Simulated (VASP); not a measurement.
## Mo: geometry relaxation (part 1 of 2)

- system: Mo (R-3m, 2 atoms in the cell)
- method: Kohn-Sham DFT of a periodic cell, PBE, VASP PAW PBE potentials, recommended, no spin polarisation (VASP 6.6.1)

The structure was made by swapping elements on the sites of another compound; it need not be a known phase. It belongs to a series of runs on one base structure; here: O type (R-3m, No. 166).

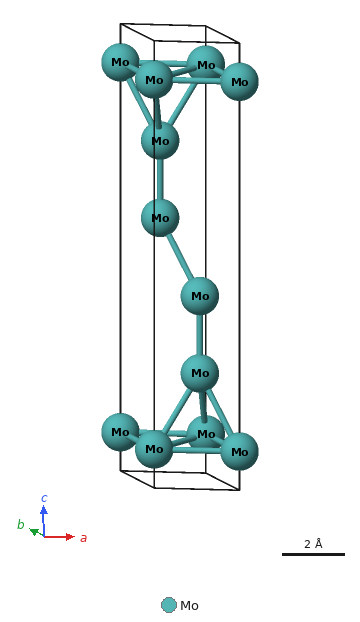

Figure 1. The input geometry (ball-and-stick view of the cell 3 times as large as that of the calculation, set on its symmetry axes, seen slightly off an axis). An atom can appear more than once, as a periodic image. Near neighbours in the periodic cell (some may lie outside the picture): Mo has 10 Mo at 2.56 to 2.86 Å.

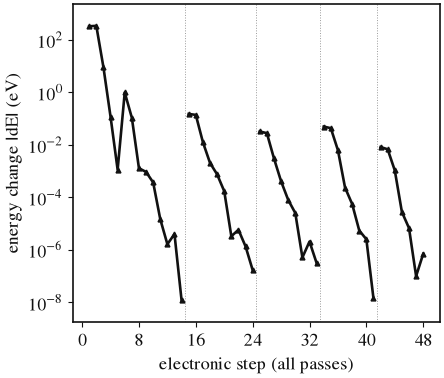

Figure 2. Convergence of the self-consistent field: energy change |dE| against the electronic step. Each stretch between dotted lines is the SCF of one geometry step of a relaxation. The 5 ionic steps take 7 to 14 electronic steps each. The density is held fixed in the first few steps, and dE rises again when its update begins.

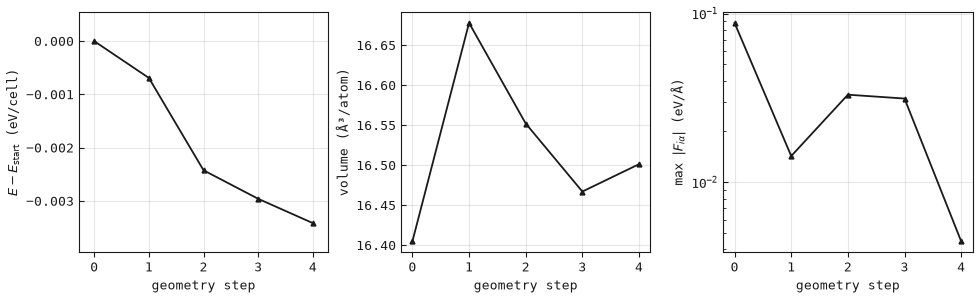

Figure 3. Progress of the relaxation, step by step (steps are counted from 0).

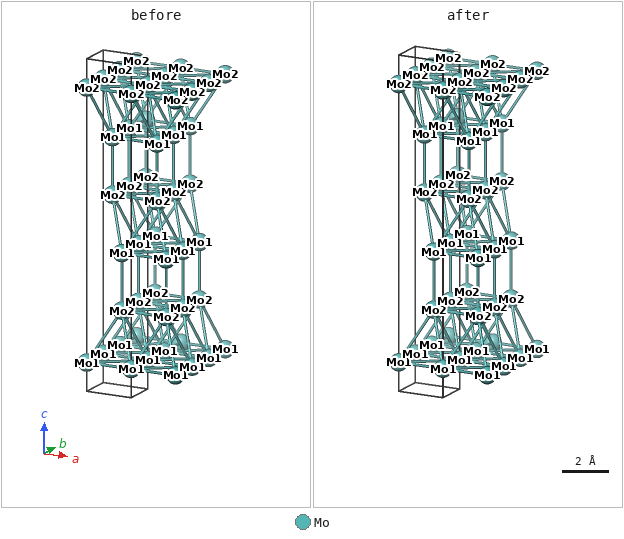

Figure 4. Before (left) and after (right) the relaxation, at one scale (ball-and-stick view of the cell 3 times as large as that of the calculation, set on its symmetry axes, repeated 2 × 3 × 1, seen slightly off an axis). The largest moves relative to the cell, 0.004 Å, are those of Mo1 and Mo2. Cell: a = b 2.773 → 2.766 Å (−0.3 %), c 14.781 → 14.944 Å (+1.1 %). Volume +0.6 %. Distances before and after: Mo1–Mo2 2.860 → 2.886 Å, Mo1–Mo1 2.773 → 2.766 Å. The space group stays R-3m (No. 166). Over 4 geometry steps the energy falls by 3.4 meV per cell of the calculation. The largest force component goes from 0.088 to 0.0045 eV/Å. (Atoms are counted from 1 in the order of the input.)

These pictures come from the run below.

INCAR:
```
SYSTEM = Mo
ALGO = Fast ; EDIFF = 1E-6
EDIFFG = -0.04 ; ENCUT = 600
GGA = PE ; IBRION = 2
ISIF = 3 ; ISMEAR = 0
LASPH = .TRUE. ; LCHARG = .FALSE.
LREAL = .FALSE. ; LWAVE = .FALSE.
NELM = 100 ; NSW = 90
PREC = Accurate ; SIGMA = 0.1
```

KPOINTS:
```
k-points
0
G
  9 9 9
  0 0 0
```

POSCAR:
```
Mo
1.0
    1.3864890163      0.8004898068      4.9269699688
   -1.3864890163      0.8004898068      4.9269699688
    0.0000000000     -1.6009796135      4.9269699688
Mo
2
Direct
    0.0865047543      0.0865047543      0.0865047543
    0.9134952457      0.9134952457      0.9134952457
```

Run as:
```bash
cat potpaw_PBE.64/Mo_sv/POTCAR > POTCAR
mpirun -np 1 vasp_std > vasp.out
```

OSZICAR:
```
N       E                     dE             d eps       ncg     rms          rms(c)
DAV:   1     0.325314954273E+03    0.32531E+03   -0.19769E+04  3060   0.181E+03
DAV:   2    -0.123322706184E+02   -0.33765E+03   -0.33308E+03  3366   0.516E+02
DAV:   3    -0.214102617061E+02   -0.90780E+01   -0.87303E+01  4048   0.794E+01
DAV:   4    -0.215293854160E+02   -0.11912E+00   -0.11778E+00  3538   0.731E+00
DAV:   5    -0.215305178243E+02   -0.11324E-02   -0.11317E-02  3558   0.732E-01    0.184E+01
RMM:   6    -0.205479971112E+02    0.98252E+00   -0.20888E+00  3060   0.123E+01    0.588E+00
RMM:   7    -0.204407666377E+02    0.10723E+00   -0.91605E-01  3073   0.681E+00    0.128E+00
RMM:   8    -0.204420500907E+02   -0.12835E-02   -0.96387E-02  3177   0.232E+00    0.529E-01
RMM:   9    -0.204429795370E+02   -0.92945E-03   -0.29192E-02  3351   0.930E-01    0.935E-02
RMM:  10    -0.204433490959E+02   -0.36956E-03   -0.47474E-03  3618   0.390E-01    0.394E-02
RMM:  11    -0.204433638783E+02   -0.14782E-04   -0.57360E-04  3459   0.157E-01    0.168E-02
RMM:  12    -0.204433622271E+02    0.16512E-05   -0.10238E-04  3307   0.704E-02    0.336E-03
RMM:  13    -0.204433662355E+02   -0.40084E-05   -0.32070E-05  3019   0.321E-02    0.345E-03
RMM:  14    -0.204433662236E+02    0.11904E-07   -0.48642E-06  2344   0.138E-02
   1 F= -.20443366E+02 E0= -.20436908E+02  d E =-.204434E+02
       N       E                     dE             d eps       ncg     rms          rms(c)
DAV:   1    -0.205929687156E+02   -0.14960E+00   -0.45388E+00  3092   0.235E+01    0.323E+00
RMM:   2    -0.204551824398E+02    0.13779E+00   -0.27546E-01  3060   0.492E+00    0.841E-01
RMM:   3    -0.204425750603E+02    0.12607E-01   -0.98809E-02  3081   0.257E+00    0.589E-01
RMM:   4    -0.204446237289E+02   -0.20487E-02   -0.14859E-02  3073   0.111E+00    0.468E-01
RMM:   5    -0.204438741691E+02    0.74956E-03   -0.81350E-03  3188   0.780E-01    0.275E-02
RMM:   6    -0.204440462200E+02   -0.17205E-03   -0.17816E-03  3670   0.295E-01    0.539E-02
RMM:   7    -0.204440495329E+02   -0.33130E-05   -0.18892E-04  3212   0.112E-01    0.253E-02
RMM:   8    -0.204440553724E+02   -0.58395E-05   -0.41791E-05  3363   0.467E-02    0.101E-02
RMM:   9    -0.204440567373E+02   -0.13648E-05   -0.71451E-06  2564   0.211E-02    0.413E-03
RMM:  10    -0.204440565662E+02    0.17110E-06   -0.20155E-06  2079   0.120E-02
   2 F= -.20444057E+02 E0= -.20438169E+02  d E =-.690343E-03
       N       E                     dE             d eps       ncg     rms          rms(c)
DAV:   1    -0.204762765144E+02   -0.32220E-01   -0.94565E-01  3108   0.107E+01    0.155E+00
RMM:   2    -0.204484746254E+02    0.27802E-01   -0.55918E-02  3060   0.221E+00    0.389E-01
RMM:   3    -0.204454379071E+02    0.30367E-02   -0.20438E-02  3073   0.117E+00    0.298E-01
RMM:   4    -0.204458471611E+02   -0.40925E-03   -0.25255E-03  3091   0.458E-01    0.143E-01
RMM:   5    -0.204457668361E+02    0.80325E-04   -0.16463E-03  3216   0.350E-01    0.268E-02
RMM:   6    -0.204457921100E+02   -0.25274E-04   -0.32464E-04  3636   0.134E-01    0.344E-02
RMM:   7    -0.204457915943E+02    0.51571E-06   -0.34220E-05  3394   0.493E-02    0.173E-02
RMM:   8    -0.204457895135E+02    0.20808E-05   -0.21019E-05  3071   0.429E-02    0.704E-03
RMM:   9    -0.204457891981E+02    0.31538E-06   -0.24526E-06  2077   0.117E-02
   3 F= -.20445789E+02 E0= -.20439766E+02  d E =-.242297E-02
       N       E                     dE             d eps       ncg     rms          rms(c)
DAV:   1    -0.204951984239E+02   -0.49409E-01   -0.15966E+00  3060   0.133E+01    0.148E+00
RMM:   2    -0.204522549833E+02    0.42943E-01   -0.58121E-02  3087   0.222E+00    0.487E-01
RMM:   3    -0.204460248062E+02    0.62302E-02   -0.22894E-02  3062   0.128E+00    0.226E-01
RMM:   4    -0.204462605658E+02   -0.23576E-03   -0.26812E-03  3285   0.459E-01    0.697E-02
RMM:   5    -0.204463165137E+02   -0.55948E-04   -0.69312E-04  3486   0.222E-01    0.289E-02
RMM:   6    -0.204463219820E+02   -0.54683E-05   -0.10526E-04  3299   0.979E-02    0.686E-03
RMM:   7    -0.204463245273E+02   -0.25454E-05   -0.28038E-05  3401   0.433E-02    0.442E-03
RMM:   8    -0.204463245130E+02    0.14346E-07   -0.38131E-06  2288   0.168E-02
   4 F= -.20446325E+02 E0= -.20440386E+02  d E =-.535315E-03
       N       E                     dE             d eps       ncg     rms          rms(c)
DAV:   1    -0.204545682733E+02   -0.82437E-02   -0.25795E-01  3116   0.535E+00    0.582E-01
RMM:   2    -0.204478084484E+02    0.67598E-02   -0.94354E-03  3088   0.900E-01    0.199E-01
RMM:   3    -0.204467449972E+02    0.10635E-02   -0.38992E-03  3061   0.529E-01    0.899E-02
RMM:   4    -0.204467727741E+02   -0.27777E-04   -0.45153E-04  3237   0.192E-01    0.219E-02
RMM:   5    -0.204467795578E+02   -0.67836E-05   -0.13524E-04  3439   0.991E-02    0.130E-02
RMM:   6    -0.204467796585E+02   -0.10071E-06   -0.21608E-05  3234   0.443E-02    0.291E-03
RMM:   7    -0.204467803683E+02   -0.70984E-06   -0.56849E-06  2461   0.191E-02
   5 F= -.20446780E+02 E0= -.20440875E+02  d E =-.991170E-03
```

Parts of OUTCAR:
```
SYSTEM = Mo
   EDIFF = 1E-6
   EDIFFG = -0.04
   ENCUT = 600
   GGA = PE
   IBRION = 2
   ISIF = 3
   ISMEAR = 0
   LASPH = .TRUE.
   LREAL = .FALSE.
   NELM = 100
   NSW = 90
   PREC = Accurate

 ion  position               nearest neighbor table
   1  0.087  0.087  0.087-   2 2.56   2 2.86   2 2.86   2 2.86
   2  0.913  0.913  0.913-   1 2.56   1 2.86   1 2.86   1 2.86

  LATTYP: Found a trigonal (rhomboedric) cell.
 ALAT       =     5.1805568037
 COS(alpha) =     0.8567449362

  Lattice vectors:

 A1 = (   1.3864890163,   0.8004898068,   4.9269699688)
 A2 = (  -1.3864890163,   0.8004898068,   4.9269699688)
 A3 = (   0.0000000000,  -1.6009796135,   4.9269699688)

Analysis of symmetry for initial positions (statically):
=====================================================================
 Subroutine PRICEL returns:
 Original cell was already a primitive cell.

 Routine SETGRP: Setting up the symmetry group for a
 trigonal (rhombohedral) supercell.

 Subroutine GETGRP returns: Found 12 space group operations
 (whereof 12 operations were pure point group operations)
 out of a pool of 12 trial point group operations.

The static configuration has the point symmetry D_3d.

Analysis of symmetry for dynamics (positions and initial velocities):
=====================================================================
 Subroutine PRICEL returns:
 Original cell was already a primitive cell.

 Routine SETGRP: Setting up the symmetry group for a
 trigonal (rhombohedral) supercell.

 Subroutine GETGRP returns: Found 12 space group operations
 (whereof 12 operations were pure point group operations)
 out of a pool of 12 trial point group operations.

The dynamic configuration has the point symmetry D_3d.

 Subroutine INISYM returns: Found 12 space group operations
 (whereof 12 operations are pure point group operations),
 and found     1 'primitive' translations

----------------------------------------------------------------------------------------

                                     Primitive cell

  volume of cell :      32.8098

  direct lattice vectors                    reciprocal lattice vectors
     1.386489016  0.800489807  4.926969969     0.360623124  0.208205858  0.067654834
    -1.386489016  0.800489807  4.926969969    -0.360623124  0.208205858  0.067654834
     0.000000000 -1.600979614  4.926969969     0.000000000 -0.416411715  0.067654834

  length of vectors
     5.180556804  5.180556804  5.180556804     0.421871892  0.421871892  0.421871892

  position of ions in fractional coordinates (direct lattice)
     0.086504754  0.086504754  0.086504754
     0.913495246  0.913495246  0.913495246

  ion indices of the primitive-cell ions
   primitive index   ion index
                 1           1
                 2           2

----------------------------------------------------------------------------------------

 KPOINTS: k-points

Automatic generation of k-mesh.
 Grid dimensions read from file:
 generate k-points for:    9    9    9

 Generating k-lattice:

  Cartesian coordinates                     Fractional coordinates (reciprocal lattice)
     0.040069236  0.023133984  0.007517204     0.111111111  0.000000000  0.000000000
    -0.040069236  0.023133984  0.007517204     0.000000000  0.111111111  0.000000000
     0.000000000 -0.046267968  0.007517204     0.000000000  0.000000000  0.111111111

  Length of vectors
     0.046874655  0.046874655  0.046874655

  Shift w.r.t. Gamma in fractional coordinates (k-lattice)
     0.000000000  0.000000000  0.000000000

 Subroutine IBZKPT returns following result:
 ===========================================

 Found     85 irreducible k-points:

 Following reciprocal coordinates:
            Coordinates               Weight
  0.000000  0.000000  0.000000      1.000000
  0.111111  0.000000 -0.000000      6.000000
  0.222222  0.000000 -0.000000      6.000000
  0.333333  0.000000 -0.000000      6.000000
  0.444444  0.000000 -0.000000      6.000000
  0.111111  0.111111 -0.000000      6.000000
  0.222222  0.111111 -0.000000     12.000000
  0.333333  0.111111 -0.000000     12.000000
  0.444444  0.111111 -0.000000     12.000000
 -0.444444  0.111111  0.000000     12.000000
 -0.333333  0.111111  0.000000     12.000000
 -0.222222  0.111111  0.000000     12.000000
 -0.111111  0.111111  0.000000      6.000000
  0.222222  0.222222 -0.000000      6.000000
  0.333333  0.222222 -0.000000     12.000000
  0.444444  0.222222 -0.000000     12.000000
 -0.444444  0.222222  0.000000     12.000000
 -0.333333  0.222222  0.000000     12.000000
 -0.222222  0.222222  0.000000      6.000000
  0.333333  0.333333 -0.000000      6.000000
  0.444444  0.333333  0.000000     12.000000
 -0.444444  0.333333  0.000000     12.000000
 -0.333333  0.333333  0.000000      6.000000
  0.444444  0.444444 -0.000000      6.000000
 [... further k-points ...]
   k-points           NKPTS =     85   k-points in BZ     NKDIM =     85   number of bands    NBANDS=     18
   number of dos      NEDOS =    301   number of ions     NIONS =      2
   total plane-waves  NPLWV =  74088
   dimension x,y,z NGX =    42 NGY =   42 NGZ =   42
   dimension x,y,z NGXF=    84 NGYF=   84 NGZF=   84
   ions per type =               2
   NGX,Y,Z   is equivalent  to a cutoff of  13.48, 13.48, 13.48 a.u.
   NGXF,Y,Z  is equivalent  to a cutoff of  26.96, 26.96, 26.96 a.u.
 SYSTEM =  Mo
   PREC   = accura    normal or accurate (medium, high low for compatibility)
   ISTART =      0    job   : 0-new  1-cont  2-samecut
   ICHARG =      2    charge: 1-file 2-atom 10-const
   ISPIN  =      1    spin polarized calculation?
   LNONCOLLINEAR =      F non collinear calculations
   LSORBIT =      F    spin-orbit coupling
   LASPH  =      T    aspherical Exc in radial PAW
   ENCUT  =  600.0 eV  44.10 Ry    6.64 a.u.  10.35 10.35 10.35*2*pi/ulx,y,z
   NELM   =    100;   NELMIN=  2; NELMDL= -5     # of ELM steps
   EDIFF  = 0.1E-05   stopping-criterion for ELM
   LREAL  =      F    real-space projection
   EDIFFG = -.4E-01   stopping-criterion for IOM
   NSW    =     90    number of steps for IOM
   IBRION =      2    ionic relax: 0-MD 1-quasi-New 2-CG
   NFREE  =      1    steps in history (QN), initial steepest desc. (CG)
   ISIF   =      3    stress and relaxation
   ISYM   =      2    0-nonsym 1-usesym 2-fastsym
   POTIM  = 0.5000    time-step for ionic-motion
   TEBEG  =    0.0;   TEEND  =   0.0 temperature during run
   PSTRESS=    0.0 pullay stress
   NELECT =      28.0000    total number of electrons
   NUPDOWN=      -1.0000    fix difference up-down
   EMIN   =  10.00;   EMAX   =-10.00  energy-range for DOS
   EFERMI =   0.00;   METHOD = LEGACY
   ISMEAR =     0;   SIGMA  =   0.10  broadening in eV -4-tet -1-fermi 0-gaus
   EFERMI_NEDOS =   21; number of points for ismear=-14 and -15
   IALGO  =     68    algorithm
   IMIX   =      4    mixing-type and parameters
     AMIX     =   0.40;   BMIX     =  1.00
     AMIX_MAG =   1.60;   BMIX_MAG =  1.00
  volume/ion in A,a.u.               =      16.40       110.71
  Fermi-wavevector in a.u.,A,eV,Ry     =   1.552839  2.934440 32.807842  2.411308
  Thomas-Fermi vector in A             =   2.657156
   LORBIT       =      0    0 simple, 1 ext, 2 COOP (PROOUT), +10 PAW based schemes
   GGA     = PE    functional components
   LHFCALC =     F    Hartree Fock is set to
   AEXX    =    0.0000 exact exchange contribution
   IVDW    =     0    specifies the selected vdW correction
   LEPSILON=     F    determine dielectric tensor
   LRPA    =     F    only Hartree local field effects (RPA)
 conjugate gradient relaxation of ions
 non-spin polarized calculation
 RMM-DIIS sequential band-by-band and
 Gauss-broadening in eV      SIGMA  =   0.10
  energy-cutoff  :      600.00
  volume of cell :       32.81
 maximum number of plane-waves:      1121
 NGX is ok and might be reduce to    42
   NGX = 21   NGY = 21   NGZ = 21

--------------------------------------- Ionic step        1  -------------------------------------------

 number of electron      28.0000001 magnetization

 Free energy of the ion-electron system (eV)
  ---------------------------------------------------
  ext. energy  EPLUGINS =         0.00000000
  ---------------------------------------------------
  free energy    TOTEN  =       -20.44336622 eV

  energy without entropy =      -20.43045075  energy(sigma->0) =      -20.43690848

------------------------ aborting loop because EDIFF is reached ----------------------------------------
```

Cost: the PBE cell relaxation behind this (2 atoms in its input) took 11 min of wall time on one MPI rank of Intel Xeon Platinum 8259CL (Skylake/Cascade Lake). The host was shared with other jobs.
